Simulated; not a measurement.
GW calculation, with input and output: NaSbSe2

System: NaSbSe2 (R-3m, 4 atoms in the cell).
Method: G0W0 on PBE, plane waves, PAW, no spin polarisation.

The structure was built on a prototype by a generator; it need not be a known phase. The geometry comes from this level: r2SCAN. It belongs to a series of runs on one base structure; here: k mesh. Figures and captions count atoms from 1; the log counts them from 0 in places.

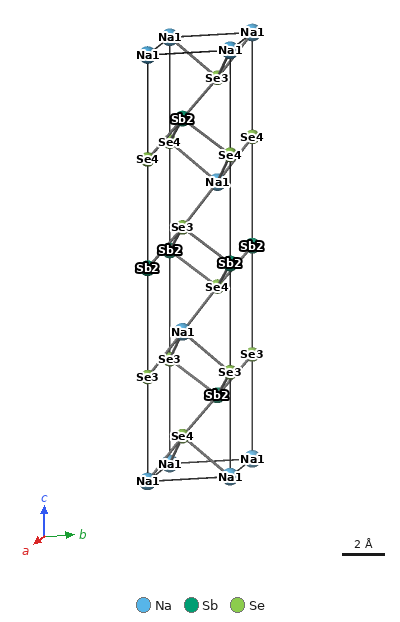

**Figure 1.** The structure as given in the input (ball-and-stick view of the cell 3 times as large as that of the calculation, set on its symmetry axes, seen slightly off an axis; atoms are numbered from 1 in the order of the input).

## Input file
```yaml
crystal:
  lattice:
    - [2.0624359992, 1.1907479792, 7.0204517368]
    - [-2.0624359992, 1.1907479792, 7.0204517368]
    - [0.0, -2.3814959587, 7.0204517367]
  atoms:
    - { symbol: Na, position: [1.0, 0.0, 0.0] }
    - { symbol: Sb, position: [0.5, 0.5, 0.5] }
    - { symbol: Se, position: [0.2448446045, 0.2448446045, 0.2448446045] }
    - { symbol: Se, position: [0.7551553955, 0.7551553955, 0.7551553955] }
kpoints:
  mp_grid: { grid: [6, 6, 6] }
hamiltonian:
  xc: pbe
scf:
  occupations: { method: fixed }
gw:
  n_empty_bands: 168
  ecut_chi: 80
  qp_bands: [v2, c2]
  qp_kpoints: band_edges
  screening: { model: contour_deformation }
```

Launch command:
```bash
dft run input.yaml --threads 2 --pin off --max-ram 3686MiB --backend cpu --events-out ev --progress --plain --runs-dir out
```

## Output
```
Engine: dft, x86_64-unknown-linux-gnu
Pseudopotentials: kind: paw
Pseudopotential: Na, paw, valence charge 9, recommended cutoff 420 eV (normal), Na.paw
Pseudopotential: Sb, paw, valence charge 15, recommended cutoff 420 eV (normal), Sb.paw
Pseudopotential: Se, paw, valence charge 16, recommended cutoff 420 eV (normal), Se.paw
Functional definition: PBE
  parameter kappa = 0.804
  parameter beta = 0.06672455060314922
  exchange = pbe_x(kappa = kappa, mu = beta*pi^2/3)
  correlation = pbe_c(beta = beta)
Crystal: 4 atoms, lattice volume = 103.447 Å³
Basis set: ecut = 420 eV, 2003 PW (Γ)
Bands: 34, of which v1, the nominal top of the filled ones, is band 28 counted from 1 (27 counted from 0)
Symmetry: 12 space group operations
Space group: R-3m (ITA 166), of the structure as read, at distance tolerance 4.7e-5 Å
k-points: 32 of 216
Non-local potential: Na, projectors of the file, l = 0: 3, l = 1: 2, l = 2: 1
Non-local potential: Sb, projectors of the file, l = 0: 2, l = 1: 2, l = 2: 2, l = 3: 2
Non-local potential: Se, projectors of the file, l = 0: 2, l = 1: 2, l = 2: 3, l = 3: 1
PAW form: soft (Blöchl's): semilocal exchange-correlation on the pseudo side does not see the compensation charge
PAW one-centre angular grid: Na, 110 points (default); XC on 64 Gauss nodes
PAW one-centre angular grid: Sb, 590 points (default); XC on 64 Gauss nodes
PAW one-centre angular grid: Se, 590 points (default); XC on 64 Gauss nodes
Initial density: superposition of atomic densities (neutral atoms: chi_scale 0, normalization atom), corrected by the library's trained network
Initial wavefunctions: pseudopotential atomic-orbital guess
Functional: x = pbe(κ = 0.804, μ = 0.2195149727645171), c = pbe(β = 0.06672455060314922)
SCF iter   1: F=—  HF=-18911.602915 eV  |F-HF|=—  |Δ(HF+E_count)|=         —  Δρ=9.48e-4  dr2=1.82e-3  ethr=1.77e-3  ⟨swp⟩=4.8  Hψ=3632  notcnv=0  defer=119
preconditioner: auto → Resta (q_TF=auto, 2.463 Å⁻¹)  ε∞=3.6  [insulator: Δε(μ)=0.651 eV  Ē_g=9.553 eV  n_scr=28 (ndim 8)  ℏωp=15.5 eV  f_vac=0.050  ε∞_Penn≈3.6]
SCF iter   2: F=—  HF=-18911.601213 eV  |F-HF|=—  |Δ(HF+E_count)|=   1.70e-3  Δρ=6.07e-4  dr2=3.19e-4  ethr=3.25e-6  ⟨swp⟩=2.0  Hψ=2309  notcnv=0  defer=124
SCF iter   3: F=—  HF=-18911.601370 eV  |F-HF|=—  |Δ(HF+E_count)|=   1.57e-4  Δρ=1.97e-4  dr2=5.26e-5  ethr=5.70e-7  ⟨swp⟩=2.0  Hψ=1945  notcnv=0  defer=124
SCF iter   4: F=—  HF=-18911.601398 eV  |F-HF|=—  |Δ(HF+E_count)|=   2.71e-5  Δρ=6.88e-5  dr2=7.68e-6  ethr=9.39e-8  ⟨swp⟩=2.4  Hψ=1867  notcnv=0  defer=90
SCF iter   5: F=—  HF=-18911.601401 eV  |F-HF|=—  |Δ(HF+E_count)|=   3.75e-6  Δρ=2.84e-5  dr2=1.30e-6  ethr=1.37e-8  ⟨swp⟩=2.0  Hψ=1578  notcnv=0  defer=95
SCF iter   6: F=—  HF=-18911.601402 eV  |F-HF|=—  |Δ(HF+E_count)|=   7.34e-7  Δρ=1.03e-5  dr2=1.61e-7  ethr=2.33e-9  ⟨swp⟩=2.0  Hψ=1898  notcnv=0  defer=95
SCF iter   7: F=-18911.601402 eV  HF=-18911.601402 eV  |F-HF|=3.43e-9  |Δ(HF+E_count)|=   1.09e-7  Δρ=3.71e-6  dr2=1.25e-8  ethr=1.79e-10  ⟨swp⟩=9.9  Hψ=4330  notcnv=0
SCF 1 converged in 7 iterations: F = -18911.601402 eV  dr2 = 1.25e-8
  greatest PAW one-centre occupation: 1.000 electrons in one spin orbital (limit 2), on the Se atom at site 3 (counted from 0), in its partial waves of l = 2
```

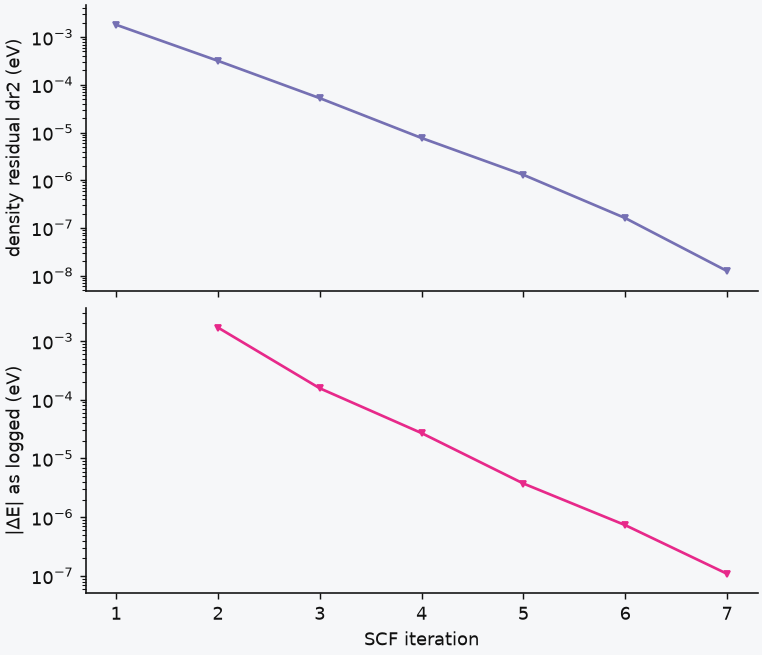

**Figure 2.** Convergence of the self-consistent field: density residual dr2 and size of the energy change against the SCF iteration. The residual falls at every step.

```
NSCF: frozen V_eff on 32 k-points
G₀W₀ screening: q 1/32
G₀W₀ screening: q 2/32 (q-point 6)
G₀W₀ screening: q 3/32 (q-point 7)
G₀W₀ screening: q 4/32 (q-point 8)
G₀W₀ screening: q 5/32 (q-point 11)
G₀W₀ screening: q 6/32 (q-point 20)
G₀W₀ screening: q 7/32 (q-point 21)
G₀W₀ screening: q 8/32 (q-point 22)
G₀W₀ screening: q 9/32 (q-point 24)
G₀W₀ screening: q 10/32 (q-point 2)
G₀W₀ screening: q 11/32 (q-point 3)
G₀W₀ screening: q 12/32 (q-point 5)
G₀W₀ screening: q 13/32 (q-point 9)
G₀W₀ screening: q 14/32 (q-point 10)
G₀W₀ screening: q 15/32 (q-point 12)
G₀W₀ screening: q 16/32 (q-point 15)
G₀W₀ screening: q 17/32 (q-point 16)
G₀W₀ screening: q 18/32 (q-point 17)
G₀W₀ screening: q 19/32 (q-point 18)
G₀W₀ screening: q 20/32 (q-point 19)
G₀W₀ screening: q 21/32 (q-point 23)
G₀W₀ screening: q 22/32 (q-point 25)
G₀W₀ screening: q 23/32 (q-point 26)
G₀W₀ screening: q 24/32 (q-point 28)
G₀W₀ screening: q 25/32 (q-point 29)
G₀W₀ screening: q 26/32 (q-point 30)
G₀W₀ screening: q 27/32 (q-point 31)
G₀W₀ screening: q 28/32 (q-point 4)
G₀W₀ screening: q 29/32 (q-point 13)
G₀W₀ screening: q 30/32 (q-point 14)
G₀W₀ screening: q 31/32 (q-point 27)
G₀W₀ screening: q 32/32
G₀W₀ self-energy: k 1/24
G₀W₀ self-energy: k 2/24
G₀W₀ self-energy: k 3/24
G₀W₀ self-energy: k 4/24
G₀W₀ self-energy: k 5/24
G₀W₀ self-energy: k 6/24
G₀W₀ self-energy: k 7/24
G₀W₀ self-energy: k 8/24
G₀W₀ self-energy: k 9/24
G₀W₀ self-energy: k 10/24
G₀W₀ self-energy: k 11/24
G₀W₀ self-energy: k 12/24
G₀W₀ self-energy: k 13/24
G₀W₀ self-energy: k 14/24
G₀W₀ self-energy: k 15/24
G₀W₀ self-energy: k 16/24
G₀W₀ self-energy: k 17/24
G₀W₀ self-energy: k 18/24
G₀W₀ self-energy: k 19/24
G₀W₀ self-energy: k 20/24
G₀W₀ self-energy: k 21/24
G₀W₀ self-energy: k 22/24
G₀W₀ self-energy: k 23/24
G₀W₀ self-energy: k 24/24
NSCF: frozen V_eff on 1 k-points
NSCF: frozen V_eff on 1 k-points
NSCF: frozen V_eff on 1 k-points
SCF converged after 7 iterations
Free energy (F): -18911.601402 eV
Harris-Foulkes:  -18911.601402 eV  (|F-HF|=3.43e-9)
Internal energy: -18911.601402 eV  (E = F + TS)
E sigma→0 (E₀):  -18911.601402 eV
Fermi energy:    7.071206 eV
--- Per-component energies (eV) ---
  E_band       = -1170.645263
  E_kinetic    = 564.537749
  E_local      = -7930.348322  (includes V_loc(G=0)·N_el)
  E_nonlocal   = -716.190827
  E_hartree    = 3673.277758
  E_xc         = -386.726819
  E_vxc        = -343.681846  (∫ρ·V_xc dr)
  E_paw        = -8658.425500  (= ΣΔE_a)
  E_vpaw       = -91.519060  (= ΣTr[D̂ρ^β])
  E_aug_tail   = -0.001231  (compensation charges beyond the density's cutoff)
  E_ewald      = -5457.724209
  E_smearing   = -0.000000  (= −TS)
  E_closure    = 0.000000  (closes the sum)
  Σ components = -18911.601402   (vs F -18911.601402, Δ=0.00e0)
--- Band table (eV; the first three rows and the last of 32) ---
  k-point 0: bands = ["-44.4252", "-39.8121", "-39.8121", "-39.8120", "-39.8120", "-39.8098", "-39.8098", "-39.8090", "-39.8090", "-39.8089", "-39.8089", "-22.1288", "-22.1241", "-22.1241", "-22.1192", "-22.1192", "-16.3438", "-16.3430", "-16.3430", "-6.4332", "-5.1590", "-0.7141", "5.4964", "5.4964", "5.5025", "5.6350", "5.9634", "5.9634", "8.0448", "9.1348", "9.1348", "12.0966", "13.7968", "13.9329"]
  k-point 1: bands = ["-44.4251", "-39.8121", "-39.8121", "-39.8120", "-39.8120", "-39.8098", "-39.8097", "-39.8090", "-39.8089", "-39.8089", "-39.8089", "-22.1280", "-22.1241", "-22.1228", "-22.1204", "-22.1188", "-16.3460", "-16.3437", "-16.3430", "-6.2167", "-5.0714", "-0.8529", "3.8744", "4.7056", "4.9482", "5.6669", "6.0292", "6.9452", "8.4969", "9.3747", "9.5575", "12.8448", "12.9927", "14.0603"]
  k-point 2: bands = ["-44.4250", "-39.8121", "-39.8120", "-39.8120", "-39.8120", "-39.8097", "-39.8097", "-39.8090", "-39.8089", "-39.8089", "-39.8088", "-22.1275", "-22.1239", "-22.1219", "-22.1218", "-22.1166", "-16.3520", "-16.3450", "-16.3415", "-5.6512", "-4.9213", "-1.3939", "2.8532", "3.8082", "4.3106", "5.3546", "5.8556", "6.4595", "8.9771", "10.1498", "10.3639", "12.2518", "12.8907", "14.3364"]
  k-point 31: bands = ["-44.4252", "-39.8121", "-39.8121", "-39.8120", "-39.8120", "-39.8098", "-39.8098", "-39.8090", "-39.8090", "-39.8089", "-39.8089", "-22.1288", "-22.1241", "-22.1241", "-22.1192", "-22.1192", "-16.3438", "-16.3430", "-16.3430", "-6.3522", "-5.3120", "-0.4806", "4.4308", "5.4231", "5.4231", "6.0601", "6.0601", "6.7991", "7.7206", "9.1093", "9.1093", "12.9365", "13.0218", "14.2068"]
--- G₀W₀: contour deformation, 7 samples at zero and on the imaginary axis and 2 off it, 216 q-points, 168 empty bands' worth ---
  eigenvalues of the whole cell's RPA ε∞ on this k-mesh (on a slab, of 1 + 4πα/V) = 6.6086, 15.6935, 15.6935; static W/v taken at q = 0 is 0.047469
  bands read: the sum over 196 bands ends inside a degenerate multiplet in 1 slot, whose members it reads at an even weight; the widest, k=31: bands 196 to 197 (counted from 1) at 1/2 each
  gw.qp_kpoints: band_edges: 24 of 32 stored k-points solved, in 1 pass; an edge of the gap read off the rows below is read off those points alone
    valence top: of the k-points left out ik 20 came nearest to being solved in a further pass, in band 28 (counted from 1, as in the quasiparticle table): it holds the edge there only if its correction is more favourable than any solved in that band by at least 0.556 eV; those differ by 0.121 eV
    conduction bottom: of the k-points left out ik 17 came nearest to being solved in a further pass, in band 29 (counted from 1, as in the quasiparticle table): it holds the edge there only if its correction is more favourable than any solved in that band by at least 1.019 eV; those differ by 0.093 eV
    ik  band        ε_KS         Σx   Σc(E_QP)       V_xc       Z   E_QP_lin       E_QP  E_QP is
     0    27      5.9634   -16.8079     2.0005   -14.4863  0.7204     5.6392     5.6423  root
     0    28      5.9634   -16.8079     2.0005   -14.4863  0.7204     5.6392     5.6423  root
     0    29      8.0448    -9.2762    -3.1439   -12.5966  0.7637     8.2219     8.2213  root
     0    30      9.1348   -10.1242    -3.2553   -13.6110  0.7490     9.3675     9.3664  root
     1    27      6.0292   -16.8940     2.0296   -14.5460  0.7198     5.7079     5.7109  root
     1    28      6.9452   -16.4450     1.1845   -15.0403  0.7394     6.7241     6.7251  root
     1    29      8.4969    -9.2118    -3.2172   -12.6201  0.7637     8.6887     8.6881  root
     1    30      9.3747   -10.1196    -3.4011   -13.7785  0.7474     9.6339     9.6325  root
     3    27      5.7482   -16.6981     2.1593   -14.1940  0.7135     5.3992     5.4033  root
     3    28      6.1407   -15.6615     1.4755   -13.8761  0.7292     5.8281     5.8308  root
     3    29      8.8484    -8.7191    -3.3228   -12.2404  0.7633     9.0476     9.0468  root
     3    30     10.3283   -10.3537    -3.7489   -14.4085  0.7271    10.6371    10.6342  root
     4    27      6.0853   -16.9560     2.0000   -14.6429  0.7213     5.7694     5.7722  root
     4    28      6.8901   -16.2574     1.1322   -14.9016  0.7400     6.6655     6.6665  root
     4    29      8.2482    -9.0433    -3.1581   -12.3840  0.7689     8.4314     8.4309  root
     4    30      9.4896   -10.1329    -3.4640   -13.8614  0.7444     9.7557     9.7540  root
     5    27      5.8944   -16.7656     2.0979   -14.3288  0.7194     5.5522     5.5555  root
     5    28      7.0016   -16.3233     1.1545   -14.9424  0.7401     6.7742     6.7752  root
     5    29      9.2398    -9.7540    -3.3515   -13.3435  0.7535     9.4788     9.4777  root
     5    30      9.6014    -9.7712    -3.5185   -13.5424  0.7474     9.8556     9.8540  root
     6    27      5.5001   -16.2905     2.2279   -13.6963  0.7095     5.1289     5.1338  root
     6    28      6.7605   -16.2157     1.2920   -14.6666  0.7376     6.5019     6.5033  root
     6    29      9.7467    -9.3247    -3.5418   -13.1078  0.7484     9.9896     9.9880  root
     6    30      9.7897    -9.6919    -3.6048   -13.5641  0.7433    10.0590    10.0572  root
     7    27      5.7084   -16.5097     2.1462   -14.0072  0.7155     5.3481     5.3522  root
     7    28      6.8151   -16.2504     1.2617   -14.7387  0.7384     6.5638     6.5651  root
     7    29      9.7476    -9.6679    -3.5897   -13.5204  0.7450    10.0121    10.0104  root
     7    30      9.8746    -9.4520    -3.6299   -13.3337  0.7439    10.1281    10.1264  root
     8    27      6.0425   -16.9241     2.0444   -14.5529  0.7225     5.7128     5.7157  root
     8    28      7.0712   -16.3952     1.1231   -15.0548  0.7409     6.8530     6.8539  root
     8    29      9.3044    -9.5023    -3.3684   -13.0961  0.7575     9.5308     9.5298  root
     8    30      9.3952    -9.9195    -3.4608   -13.6345  0.7470     9.6510     9.6494  root
     9    27      5.9883   -16.8559     2.0389   -14.4926  0.7197     5.6609     5.6640  root
     9    28      6.1794   -15.2294     1.3255   -13.6180  0.7306     5.8911     5.8934  root
     9    29      8.6229    -9.0616    -3.2137   -12.4515  0.7662     8.7997     8.7992  root
     9    30      9.9424   -10.0947    -3.5752   -13.9445  0.7383    10.2191    10.2171  root
    11    27      5.4532   -16.4388     2.2843   -13.7809  0.7094     5.0750     5.0796  root
    11    28      6.7295   -15.8184     1.2594   -14.2899  0.7375     6.4588     6.4604  root
    11    29      9.6916    -9.0759    -3.5209   -12.8323  0.7526     9.9283     9.9270  root
    11    30     10.0557    -9.3357    -3.7167   -13.3085  0.7414    10.3137    10.3118  root
    12    27      5.8206   -16.7342     2.1186   -14.2607  0.7201     5.4622     5.4657  root
    12    28      5.9142   -16.8038     2.0680   -14.4054  0.7184     5.5805     5.5838  root
    12    29      8.8450    -8.6859    -3.3316   -12.1873  0.7629     9.0154     9.0149  root
    12    30      9.9843    -9.8546    -3.5876   -13.7078  0.7403    10.2518    10.2499  root
    13    27      5.9901   -16.8341     1.9843   -14.5312  0.7211     5.6684     5.6714  root
    13    28      6.1328   -15.9558     1.3068   -14.4014  0.7339     5.8836     5.8852  root
    13    29      7.9780    -9.3513    -3.1117   -12.6387  0.7651     8.1542     8.1537  root
    13    30      9.1284   -10.1119    -3.2518   -13.5948  0.7492     9.3606     9.3595  root
    14    27      6.0280   -16.8688     2.0277   -14.5229  0.7197     5.7067     5.7097  root
    14    28      7.0077   -16.3706     1.1359   -15.0205  0.7402     6.7927     6.7936  root
    14    29      8.8031    -9.6671    -3.3054   -13.1890  0.7549     9.0206     9.0195  root
    14    30      9.4163   -10.1845    -3.3897   -13.8329  0.7485     9.6763     9.6750  root
    16    27      5.7893   -16.7200     2.1348   -14.2438  0.7148     5.4441     5.4480  root
    16    28      5.9907   -15.5330     1.5382   -13.6795  0.7257     5.6723     5.6754  root
    16    29      8.9435    -8.9185    -3.3465   -12.4678  0.7603     9.1470     9.1462  root
    16    30     10.2394   -10.2183    -3.7043   -14.2178  0.7307    10.5374    10.5347  root
    18    27      6.1388   -16.9974     1.9723   -14.7170  0.7225     5.8281     5.8307  root
    18    28      6.9549   -16.1980     1.0834   -14.8931  0.7410     6.7325     6.7335  root
    18    29      8.3303    -9.4241    -3.1440   -12.7654  0.7663     8.5282     8.5276  root
    18    30      9.4899   -10.2012    -3.3930   -13.8501  0.7446     9.7475     9.7459  root
    19    27      5.6346   -16.5294     2.1973   -13.9778  0.7123     5.2759     5.2803  root
    19    28      6.8626   -16.1917     1.2207   -14.7265  0.7383     6.6169     6.6182  root
    19    29      9.1004    -9.5480    -3.3061   -13.0804  0.7565     9.3276     9.3266  root
    19    30      9.9854   -10.0044    -3.6746   -13.9627  0.7362    10.2715    10.2691  root
    21    27      5.8480   -16.7129     2.1105   -14.2536  0.7191     5.4957     5.4992  root
    21    28      6.6525   -16.0411     1.3132   -14.4633  0.7362     6.3862     6.3878  root
    21    29      9.6509    -9.1186    -3.5668   -12.9095  0.7510     9.8762     9.8750  root
    21    30      9.8057    -9.7708    -3.5701   -13.6094  0.7434    10.0761    10.0741  root
    22    27      6.0055   -16.8547     2.0290   -14.5036  0.7201     5.6803     5.6833  root
    22    28      6.0579   -15.2852     1.4668   -13.5151  0.7258     5.7516     5.7546  root
    22    29      8.8893    -9.2817    -3.3108   -12.7898  0.7597     9.0874     9.0866  root
    22    30      9.8995   -10.0672    -3.5518   -13.8893  0.7399    10.1717    10.1698  root
    24    27      5.3929   -16.3084     2.3034   -13.6253  0.7076     5.0084     5.0132  root
    24    28      6.7427   -15.8951     1.2713   -14.3558  0.7375     6.4730     6.4746  root
    24    29      9.6120    -8.8117    -3.5186   -12.5523  0.7553     9.8350     9.8339  root
    24    30     10.1842    -9.7260    -3.7636   -13.7680  0.7352    10.4652    10.4626  root
    26    27      6.0380   -16.8809     1.9582   -14.6079  0.7223     5.7206     5.7234  root
    26    28      6.5936   -15.8436     0.9361   -14.6943  0.7435     6.3793     6.3804  root
    26    29      7.8221    -9.4347    -3.0689   -12.6833  0.7686     8.0023     8.0018  root
    26    30      9.1157   -10.0874    -3.2453   -13.5630  0.7496     9.3470     9.3460  root
    27    27      6.0831   -16.9078     1.9965   -14.5984  0.7210     5.7674     5.7702  root
    27    28      6.9943   -16.1616     1.0801   -14.8663  0.7408     6.7783     6.7792  root
    27    29      8.8107    -9.9364    -3.2754   -13.4384  0.7544     9.0383     9.0372  root
    27    30      9.4973   -10.2553    -3.3884   -13.9001  0.7446     9.7554     9.7538  root
    29    27      6.1378   -16.9741     1.9707   -14.6954  0.7224     5.8272     5.8298  root
    29    28      6.9753   -16.0778     1.0518   -14.8085  0.7412     6.7568     6.7577  root
    29    29      8.6062    -9.8673    -3.1912   -13.2751  0.7595     8.8237     8.8228  root
    29    30      9.4721   -10.1995    -3.3815   -13.8350  0.7453     9.7276     9.7261  root
    30    27      5.5623   -16.3930     2.1710   -13.8731  0.7101     5.2092     5.2134  root
    30    28      6.7943   -16.1394     1.2562   -14.6301  0.7373     6.5396     6.5411  root
    30    29      9.0212    -9.3995    -3.2852   -12.9031  0.7585     9.2405     9.2396  root
    30    30     10.0406    -9.9683    -3.6791   -13.9314  0.7352    10.3267    10.3245  root
    31    27      6.0601   -16.9025     1.9474   -14.6421  0.7228     5.7444     5.7471  root
    31    28      6.7991   -15.9482     0.8596   -14.8788  0.7457     6.5885     6.5893  root
    31    29      7.7206    -9.3364    -3.1040   -12.6322  0.7714     7.9129     7.9124  root
    31    30      9.1093   -10.0751    -3.2424   -13.5474  0.7497     9.3403     9.3393  root
```

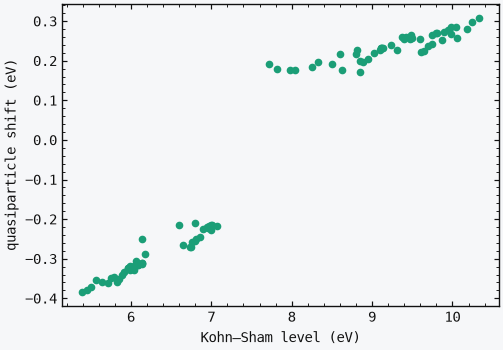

**Figure 3.** Quasiparticle corrections (linearised) against the Kohn–Sham levels, for the bands and k-points computed. On this mesh the gap goes from 0.65 to 1.06 eV.

## Summary

- outcome: converged
- space group (tolerance 0.01 Å): R-3m (166)
- electrons treated: 56
- free energy: −18911.6014 eV
- Fermi energy: 7.071 eV
- gap on the k-point mesh: 0.65 eV
- quasiparticle gap on the mesh: 1.06 eV
- hardware: 2 threads of AMD EPYC (Zen 5), 64 GiB of memory available, shared host
- wall time: 7.4 min (CPU time 14 min)
- peak memory: 0.86 GiB

## Remarks

The GW levels are not extrapolated in basis or mesh.
